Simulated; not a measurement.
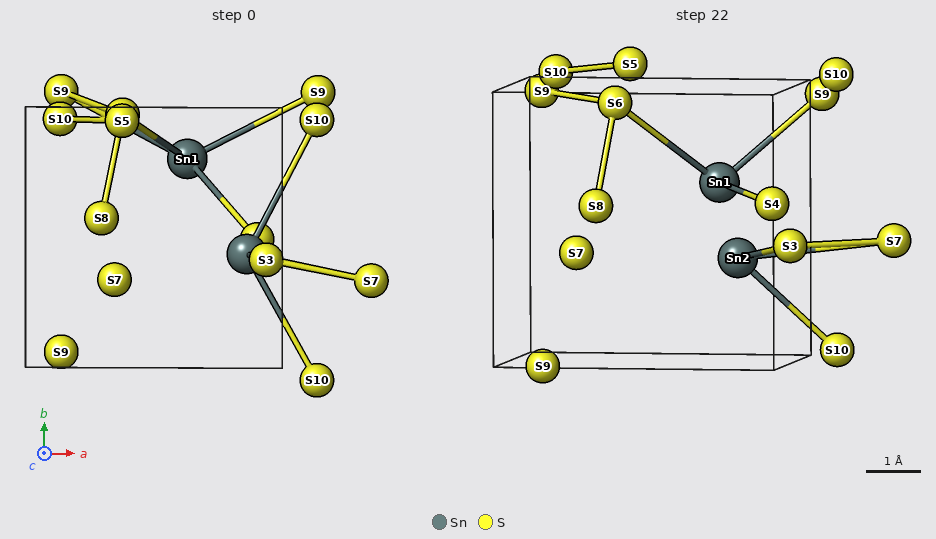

The structure of solid SnS4 (a generated structure, set up in P1) (coarse preliminary run) before (left) and after (right) a relaxation, at one scale.

A ball-and-stick model of the cell of the calculation, seen along the c axis.

The calculation used DFT PBE, scalar-relativistic, plane waves, PAW. Settings: plane-wave cutoff 420 eV; k-point mesh 4 × 4 × 2; occupations gaussian; smearing width 0.1 eV; no spin polarisation; cell and atoms relaxed; force threshold 0.04 eV/Å; at most 70 steps.

Q: Summarise the run.

A: The energy falls by 147 meV per atom in 18 accepted moves (22 points after the start). Largest force component: 1.2 eV/Å at the start, 0.021 eV/Å at the end. The pressure goes from 0.59 to 0.06 GPa. The line search rejected the trial steps at points 11, 17, 19 of the run, counted from 0. At 1 point the geometry stayed and the basis and grid were re-selected for the new cell (energy shift of 1.3 meV per atom at most each time). The largest move relative to the cell is that of Sn1, 1.09 Å roughly along [3 −3 1]. By element the largest moves are Sn 1.09 Å, S 0.69 Å. The volume changes by +18.1 %, with a 4.882 → 5.285 Å (+8.3 %), b 4.887 → 5.167 Å (+5.7 %), c 11.465 → 11.697 Å (+2.0 %), α 90.3° → 87.6°, β 99.2° → 92.0°, γ 90.2° → 90.9°. Among the contacts that change: Sn2–S5 4.281 → 2.903 Å, Sn2–S10 2.844 → 3.940 Å, Sn1–S9 2.721 → 3.752 Å, Sn2–S4 2.976 → 3.691 Å. Near contacts open, among them: Sn2–S10 (2.84 → 3.94 Å). Bond angles that change, for instance: Sn1–S6–S9 60.1° → 96.0°, S4–S8–S6 114.0° → 102.8°, Sn1–S6–S8 88.6° → 80.1°. The space group stays P1 (No. 1).

Limits of the set-up: without a dispersion correction the spacing of layers or molecules that only dispersion holds together is unreliable.

The PBE cell relaxation behind this (10 atoms in its input) needed 7.9 min on one thread of Arm Neoverse V2, with a peak memory of 0.54 GiB. Launch command: `dft run input.yaml --threads 1 --pin off --max-ram 2560MiB --backend cpu --events-out ev --progress --plain --runs-dir out`. The host was shared, so the time is rough. The program was a development build.
